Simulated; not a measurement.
# What a change does: geometry relaxation on RbAu

System: RbAu (Pm-3m, 2 atoms in the cell).
Method of run A: DFT PBE, scalar-relativistic, plane waves, PAW, no spin polarisation.

The structure was made by a generator, so it may or may not be a known phase. Text and figures count atoms from 1; the logs count them from 0 in places.

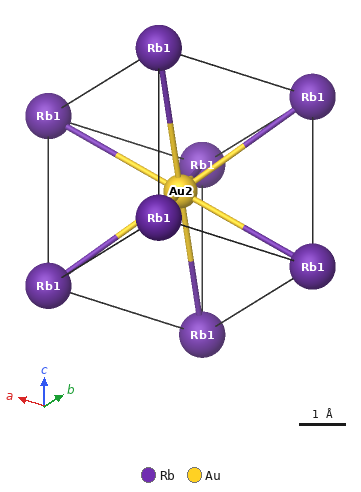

The starting structure (ball-and-stick view of the cell of the calculation, seen at an oblique angle; atoms are numbered from 1 in the order of the input). An atom can appear more than once, as a periodic image.

Input file, run A:
```yaml
crystal:
  lattice:
    - [4.1923243878, 0.0, 0.0]
    - [0.0, 4.1923243878, 0.0]
    - [0.0, 0.0, 4.1923243878]
  atoms:
    - { symbol: Rb, position: [0.0, 0.0, 0.0] }
    - { symbol: Au, position: [0.5, 0.5, 0.5] }
basis:
  ecutwfc: 420
kpoints:
  mp_grid: { grid: [8, 8, 8] }
hamiltonian:
  xc: pbe
scf:
  occupations: { method: gaussian, width: 0.02 }
output:
  forces: true
  stress: true
  eigenvalues: true
  write_density: true
  write_potential: true
  elf: true
  volumetric_format: npy
relax:
  adjacent_minimum: "off"
  f_tol: 0.01
  max_steps: 80
  cell: { stress_tol: 0.05 }
```

Launched with:
```bash
dft run input.yaml --threads 1 --pin off --max-ram 2560MiB --backend cpu --events-out ev --progress --plain --runs-dir out
```

Hardware: 1 thread of Arm Neoverse N1, 54 GiB of memory available, shared host.

Output, shortened to warnings, some set-up lines, iterations and results (run A):
```
Basis set: ecut = 420 eV, 1419 PW (Γ), exchange–correlation on 60×60×60 points (8 copies of the dense FFT grid, shifted against one another)
Symmetry: 48 space group operations
k-points: 35 of 512
Initial density: superposition of atomic densities (neutral atoms: chi_scale 0, normalization atom), corrected by the library's trained network
[...]
SCF iter   1: F=—  HF=-16417.217515 eV  |F-HF|=—  |Δ(HF+E_count)|=         —  Δρ=1.06e-3  dr2=1.22e-3  ethr=1.77e-3  ⟨swp⟩=6.0  Hψ=3271  notcnv=0
SCF iter   2: F=—  HF=-16417.219271 eV  |F-HF|=—  |Δ(HF+E_count)|=   1.76e-3  Δρ=3.58e-4  dr2=4.31e-5  ethr=4.37e-6  ⟨swp⟩=3.1  Hψ=1736  notcnv=0
SCF iter   3: F=—  HF=-16417.219398 eV  |F-HF|=—  |Δ(HF+E_count)|=   1.27e-4  Δρ=1.86e-4  dr2=1.14e-5  ethr=1.54e-7  ⟨swp⟩=2.5  Hψ=1099  notcnv=0
SCF iter   4: F=—  HF=-16417.219489 eV  |F-HF|=—  |Δ(HF+E_count)|=   9.11e-5  Δρ=3.12e-5  dr2=6.56e-7  ethr=4.09e-8  ⟨swp⟩=2.0  Hψ=1120  notcnv=0
SCF iter   5: F=-16417.219492 eV  HF=-16417.219492 eV  |F-HF|=4.73e-8  |Δ(HF+E_count)|=   2.52e-6  Δρ=6.27e-6  dr2=3.49e-8  ethr=2.34e-9  ⟨swp⟩=2.0  Hψ=945  notcnv=0
SCF iter   6: F=-16417.219492 eV  HF=-16417.219492 eV  |F-HF|=1.52e-9  |Δ(HF+E_count)|=   5.38e-8  Δρ=1.56e-6  dr2=2.03e-9  ethr=1.25e-10  ⟨swp⟩=6.6  Hψ=3764  notcnv=0
SCF 1 converged in 6 iterations: F = -16417.219492 eV  dr2 = 2.03e-9
relax step   1: F+E_penalty+E_count = -16417.21949176 eV  Δ(F+E_penalty+E_count) = +0.000e0 eV  max|allowed force component| = 2.620e-29 eV/Å  Δτ_max = 0.0000 Å  P = +0.029 …
SCF iter   1: F=—  HF=-16417.219479 eV  |F-HF|=—  |Δ(HF+E_count)|=         —  Δρ=1.99e-6  dr2=3.85e-9  ethr=2.66e-7  ⟨swp⟩=3.7  Hψ=5141  notcnv=0
SCF iter   2: F=—  HF=-16417.219492 eV  |F-HF|=—  |Δ(HF+E_count)|=   1.28e-5  Δρ=9.82e-7  dr2=8.27e-10  ethr=1.38e-11  ⟨swp⟩=3.8  Hψ=1683  notcnv=0
SCF iter   3: F=—  HF=-16417.219492 eV  |F-HF|=—  |Δ(HF+E_count)|=  4.44e-10  Δρ=5.72e-7  dr2=3.20e-10  ethr=2.95e-12  ⟨swp⟩=2.0  Hψ=817  notcnv=0
SCF iter   4: F=-16417.219492 eV  HF=-16417.219492 eV  |F-HF|=3.64e-12  |Δ(HF+E_count)|=  3.64e-10  Δρ=1.53e-7  dr2=1.91e-11  ethr=1.00e-12  ⟨swp⟩=5.4  Hψ=3399  notcnv=0
SCF 2 converged in 4 iterations: F = -16417.219492 eV  dr2 = 1.91e-11
relax step   2: F+E_penalty+E_count = -16417.21949176 eV  Δ(F+E_penalty+E_count) = -5.712e-10 eV  max|allowed force component| = 5.755e-29 eV/Å  Δτ_max = 0.0000 Å  P = +0.029 …
basis re-selected at this cell: Δ(F+E_penalty+E_count) = -5.712e-10 eV, ΔP = -0.000 GPa vs the last step (what re-selecting the basis moved, of the pressure what is left beyond the Pulay correction that the steps carried, after the strain that the cell walked since its last selection, with what the …
SCF converged after 4 iterations
Free energy (F): -16417.219492 eV
Harris-Foulkes:  -16417.219492 eV  (|F-HF|=3.64e-12)
Internal energy: -16417.219492 eV  (E = F + TS)
E sigma→0 (E₀):  -16417.219492 eV
Fermi energy:    6.705503 eV
--- Per-component energies (eV) ---
  E_band       = -506.744868
  E_kinetic    = 800.888180
  E_local      = -3569.885223  (includes V_loc(G=0)·N_el)
  E_nonlocal   = 246.356662
  E_hartree    = 1414.481022
  E_xc         = -358.768204
  E_vxc        = -412.001106  (∫ρ·V_xc dr)
  E_paw        = -12325.536602  (= ΣΔE_a)
  E_vpaw       = -401.067025  (= ΣTr[D̂ρ^β])
  E_aug_tail   = 0.001417  (compensation charges beyond the density's cutoff)
  E_ewald      = -2624.756745
  E_smearing   = -0.000000  (= −TS)
  E_closure    = 0.000000  (closes the sum)
  Σ components = -16417.219492   (vs F -16417.219492, Δ=0.00e0)
--- Forces (eV/Å), atoms counted from 1 ---
  atom   1  Rb    -0.00000000     0.00000000     0.00000000
  atom   2  Au     0.00000000     0.00000000     0.00000000
  max |Σ_I F_I| component: 1.12e-28 eV/Å
--- Stress (GPa, compression-positive) ---
        0.028636      -0.000000       0.000000
       -0.000000       0.028636       0.000000
        0.000000       0.000000       0.028636
  P = ⅓ Tr σ = 0.0286 GPa (0.286 kbar)
--- Relaxed structure (1 steps of the walk, 1 accepted, 1 SCFs on fresh bases) ---
  F+E_penalty+E_count = -16417.21949176 eV   max|allowed force component| = 5.755e-29 eV/Å   (the final SCF, on the basis selected at the relaxed cell)
  cell:  # Å, volume = 73.6825 Å³
    - [4.1923243878, 0.0, 0.0]
    - [0.0, 4.1923243878, 0.0]
    - [0.0, 0.0, 4.1923243878]
  atoms:
    - { symbol: Rb, position: [0.0, 0.0, 0.0] }
    - { symbol: Au, position: [0.5, 0.5, 0.5] }
```

The input of run B differs as follows (lines with − go, lines with + come):
```diff
-  occupations: { method: gaussian, width: 0.02 }
+  occupations: { method: fixed }
-  write_density: true
-  write_potential: true
-  elf: true
-  volumetric_format: npy
-  f_tol: 0.01
-  max_steps: 80
-  cell: { stress_tol: 0.05 }
+  f_tol: 0.001
+  max_steps: 60
+  cell: { stress_tol: 0.01 }
```

How does run B compare with run A?

The total energy of run B is 0.01 meV per atom lower, which measures the change of settings and not a stability. The volume per atom goes from 36.84 to 36.93 Å³. The SCF takes 22 iterations over all geometry steps against 10. On the same kind of shared host run B took about 1.7 times as long.

Output, shortened to warnings, some set-up lines, iterations and results (run B):
```
Basis set: ecut = 420 eV, 1419 PW (Γ), exchange–correlation on 60×60×60 points (8 copies of the dense FFT grid, shifted against one another)
Symmetry: 48 space group operations
k-points: 35 of 512
Initial density: superposition of atomic densities (neutral atoms: chi_scale 0, normalization atom), corrected by the library's trained network
[...]
SCF iter   1: F=—  HF=-16417.217515 eV  |F-HF|=—  |Δ(HF+E_count)|=         —  Δρ=1.06e-3  dr2=1.23e-3  ethr=1.77e-3  ⟨swp⟩=4.7  Hψ=2664  notcnv=0  defer=64
SCF iter   2: F=—  HF=-16417.219267 eV  |F-HF|=—  |Δ(HF+E_count)|=   1.75e-3  Δρ=3.58e-4  dr2=4.33e-5  ethr=4.39e-6  ⟨swp⟩=3.1  Hψ=1685  notcnv=0  defer=69
SCF iter   3: F=—  HF=-16417.219398 eV  |F-HF|=—  |Δ(HF+E_count)|=   1.31e-4  Δρ=1.86e-4  dr2=1.14e-5  ethr=1.55e-7  ⟨swp⟩=2.5  Hψ=1159  notcnv=0  defer=65
SCF iter   4: F=—  HF=-16417.219489 eV  |F-HF|=—  |Δ(HF+E_count)|=   9.13e-5  Δρ=3.11e-5  dr2=6.61e-7  ethr=4.09e-8  ⟨swp⟩=2.0  Hψ=1191  notcnv=0  defer=69
SCF iter   5: F=-16417.219492 eV  HF=-16417.219492 eV  |F-HF|=4.61e-8  |Δ(HF+E_count)|=   2.40e-6  Δρ=6.24e-6  dr2=3.50e-8  ethr=2.36e-9  ⟨swp⟩=2.0  Hψ=945  notcnv=0  defer=69
[... 20 lines ...]
SCF iter   3: F=—  HF=-16417.219508 eV  |F-HF|=—  |Δ(HF+E_count)|=  2.55e-10  Δρ=7.21e-7  dr2=8.12e-11  ethr=1.98e-12  ⟨swp⟩=2.0  Hψ=833  notcnv=0  defer=65
SCF iter   4: F=—  HF=-16417.219508 eV  |F-HF|=—  |Δ(HF+E_count)|=  1.16e-10  Δρ=1.14e-7  dr2=2.79e-12  ethr=2.90e-13 (applied; sched 1.00e-12)  ⟨swp⟩=2.0  Hψ=1120  notcnv=0  …
SCF iter   5: F=-16417.219508 eV  HF=-16417.219508 eV  |F-HF|=3.64e-12  |Δ(HF+E_count)|=  1.09e-11  Δρ=2.51e-8  dr2=4.34e-13  ethr=1.00e-12  ⟨swp⟩=9.6  Hψ=3401  notcnv=0
SCF 4 converged in 5 iterations: F = -16417.219508 eV  dr2 = 4.34e-13
relax step   4: F+E_penalty+E_count = -16417.21950754 eV  Δ(F+E_penalty+E_count) = -1.405e-5 eV  max|allowed force component| = 1.681e-29 eV/Å  Δτ_max = 0.0000 Å  P = +0.000 …
basis re-selected at this cell: Δ(F+E_penalty+E_count) = -1.405e-5 eV, ΔP = -0.000 GPa vs the last step (what re-selecting the basis moved, of the pressure what is left beyond the Pulay correction that the steps carried, after the strain that the cell walked since its last selection, with what the …
SCF converged after 5 iterations
Free energy (F): -16417.219508 eV
Harris-Foulkes:  -16417.219508 eV  (|F-HF|=3.64e-12)
Internal energy: -16417.219508 eV  (E = F + TS)
E sigma→0 (E₀):  -16417.219508 eV
Fermi energy:    6.478519 eV
--- Per-component energies (eV) ---
  E_band       = -507.357826
  E_kinetic    = 800.866829
  E_local      = -3573.349976  (includes V_loc(G=0)·N_el)
  E_nonlocal   = 246.357185
  E_hartree    = 1415.908932
  E_xc         = -358.755907
  E_vxc        = -411.983749  (∫ρ·V_xc dr)
  E_paw        = -12325.537081  (= ΣΔE_a)
  E_vpaw       = -401.067421  (= ΣTr[D̂ρ^β])
  E_aug_tail   = 0.001415  (compensation charges beyond the density's cutoff)
  E_ewald      = -2622.710903
  E_smearing   = -0.000000  (= −TS)
  E_closure    = -0.000000  (closes the sum)
  Σ components = -16417.219508   (vs F -16417.219508, Δ=0.00e0)
--- Forces (eV/Å), atoms counted from 1 ---
  atom   1  Rb    -0.00000000     0.00000000    -0.00000000
  atom   2  Au     0.00000000     0.00000000     0.00000000
  max |Σ_I F_I| component: 3.37e-29 eV/Å
--- Stress (GPa, compression-positive) ---
        0.000095      -0.000000      -0.000000
       -0.000000       0.000095       0.000000
       -0.000000       0.000000       0.000095
  P = ⅓ Tr σ = 0.0001 GPa (0.001 kbar)
--- Relaxed structure (3 steps of the walk, 3 accepted, 1 SCFs on fresh bases) ---
  F+E_penalty+E_count = -16417.21950754 eV   max|allowed force component| = 1.681e-29 eV/Å   (the final SCF, on the basis selected at the relaxed cell)
  cell:  # Å, volume = 73.8551 Å³
    - [4.195594604630536, -9.950638046000717e-34, -1.6049416203226965e-35]
    - [-1.0191379289049122e-33, 4.195594604630536, 8.024708101613482e-36]
    - [-1.6049416203226965e-35, 8.024708101613482e-36, 4.195594604630536]
  atoms:
    - { symbol: Rb, position: [4.785357438343413e-37, -1.4954242113204555e-38, -8.972544989378278e-38] }
    - { symbol: Au, position: [0.5, 0.5, 0.5] }
```

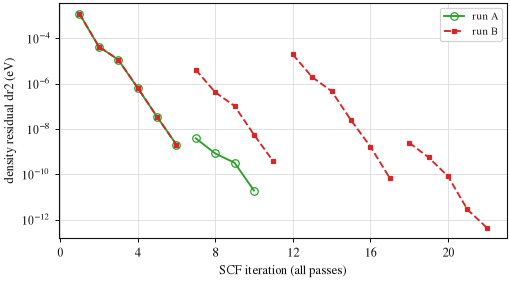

Convergence of the two runs: density residual dr2 against the SCF iteration. A break in a curve parts two SCF passes. Run A takes 10 iterations in all, and run B takes 22.

The two runs side by side:

```csv
quantity,run A,run B
outcome,converged,converged
free energy per atom (eV),−8208.6097,−8208.6098
gap on the mesh (eV),0.40,0.41
pressure (GPa),0.03,0.00
volume per atom (Å³),36.84,36.93
largest force (eV/Å),0.000,0.000
SCF iterations,10,22
irreducible k-points,35,35
wall time (shared host),11 s,19 s
```

For both runs: Spin–orbit coupling is left out, which matters for Au.
